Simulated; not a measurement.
System: ZnSe.

Calculation: relaxed lattice of one prototype by several density functionals, zero stress, symmetry kept, spin-unpolarised plane waves.

```
            setting     value
          prototype  wurtzite
      atoms in cell         4
periodic directions         3
```

Predict the volume per atom by functional. The cases: r2SCAN; PBEsol; PBE.

PBEsol gives 22.370 Å³, r2SCAN 22.755 Å³ and PBE 23.569 Å³.

```json
{"functional": "r2SCAN", "volume per atom (Å³)": "22.755", "lattice constant a (Å)": "4.000", "lattice constant c (Å)": "6.569"}
{"functional": "PBEsol", "volume per atom (Å³)": "22.370", "lattice constant a (Å)": "3.977", "lattice constant c (Å)": "6.531"}
{"functional": "PBE", "volume per atom (Å³)": "23.569", "lattice constant a (Å)": "4.047", "lattice constant c (Å)": "6.646"}
```

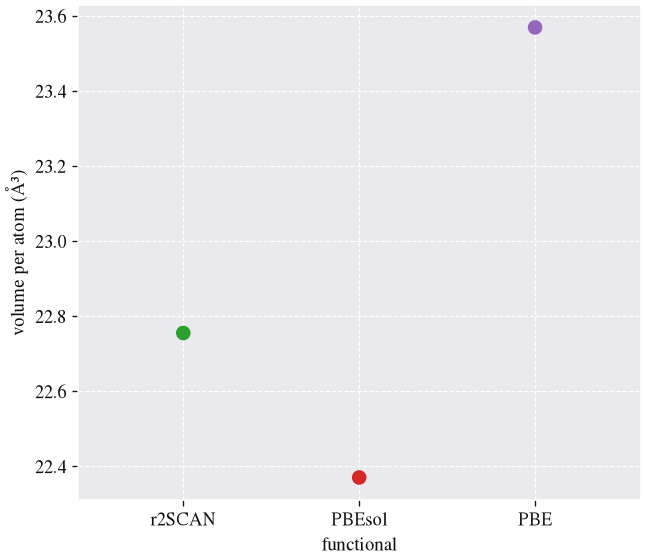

Wall time of the runs with 4 atoms in the input: PBEsol relaxation, 23 s; r2SCAN relaxation, 49 s; PBE relaxation, 73 s. They ran on 2 threads (processor not recorded). This isn't a like-for-like benchmark. The program was a development build.
